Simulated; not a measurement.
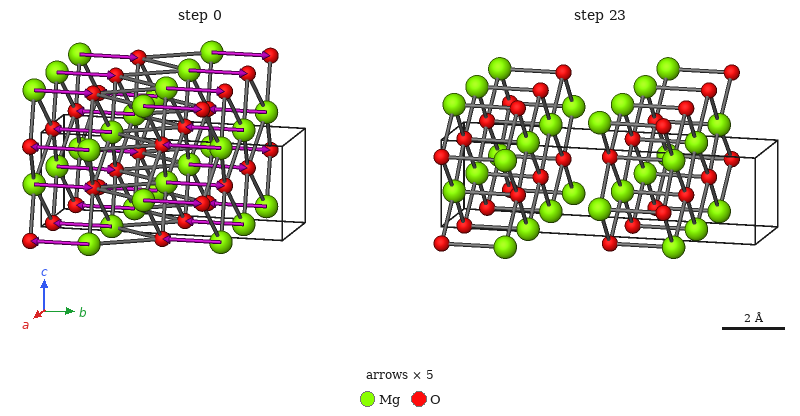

The structure of a crystal of MgO (built on the TlCl-63 type type) before (left) and after (right) a relaxation, at one scale. The purple arrows give the displacements (the part carried along by the change of the cell is left out), magnified 5 times.

Style: ball-and-stick. Shown: the conventional cell (2 times the calculation's cell), repeated 3 × 1 × 2 with one cell outlined, slightly off an axis. Lengths and directions refer to the drawn axes.

Level of theory: DFT, PBEsol, plane waves, PAW.

Input file:
```yaml
crystal:
  lattice:
    - [1.42902132, -4.08897405, 0.0]
    - [1.42902132, 4.08897405, 0.0]
    - [0.0, 0.0, 3.15626231]
  atoms:
    - { symbol: Mg, position: [0.38685498, 0.61314502, 0.75] }
    - { symbol: Mg, position: [0.61314502, 0.38685498, 0.25] }
    - { symbol: O, position: [0.85650439, 0.14349561, 0.25] }
    - { symbol: O, position: [0.14349561, 0.85650439, 0.75] }
kpoints:
  mp_grid: { grid: [8, 8, 6] }
hamiltonian:
  xc: pbesol
scf:
  occupations: { method: fermi_dirac, width: 0.03 }
relax:
  f_tol: 0.01
  cell: {}
  max_steps: 120
output:
  write_density: true
  write_potential: true
  elf: true
  volumetric_format: npy
```

Command:
```bash
dft run input.yaml --threads 2 --pin off --max-ram 2211MiB --backend cpu --events-out ev --progress --plain --runs-dir out
```

> Summarise the run.

The energy falls by 339 meV per atom in 18 accepted moves (23 points after the start). The largest force component goes from 2.8 to 0.00069 eV/Å. Pressure: 4.49 GPa at the start and 0.01 GPa at the end. The SCF was repeated 5 times at an unchanged geometry on a basis and grid sized afresh for the cell, which shifted the energy by 22.3 meV per atom at most. The largest moves relative to the cell, 0.40 Å, are those of Mg1 and Mg2. Mg2 goes along −b. Largest moves by element: Mg 0.40 Å, O 0.03 Å. The volume changes by +19.8 %, with a 2.858 → 2.861 Å (+0.1 %), b 8.178 → 10.644 Å (+30.1 %), c 3.156 → 2.902 Å (−8.1 %). Some distances before and after: Mg1–Mg2 2.432 → 3.520 Å, Mg1–O4 2.539 → 3.473 Å, Mg1–O4 (another image) 1.990 → 2.157 Å, Mg1–O3 2.143 → 2.038 Å. Bond angles that change, for instance: O4–Mg2–O4 166.7° → 177.7°, Mg2–O4–Mg2 166.7° → 177.7°, O3–Mg2–O4 83.4° → 91.2°. The space group stays Cmcm (No. 63). Cost: 45 s on 2 threads of Arm Neoverse V1, on a shared host, peak memory 0.39 GiB.
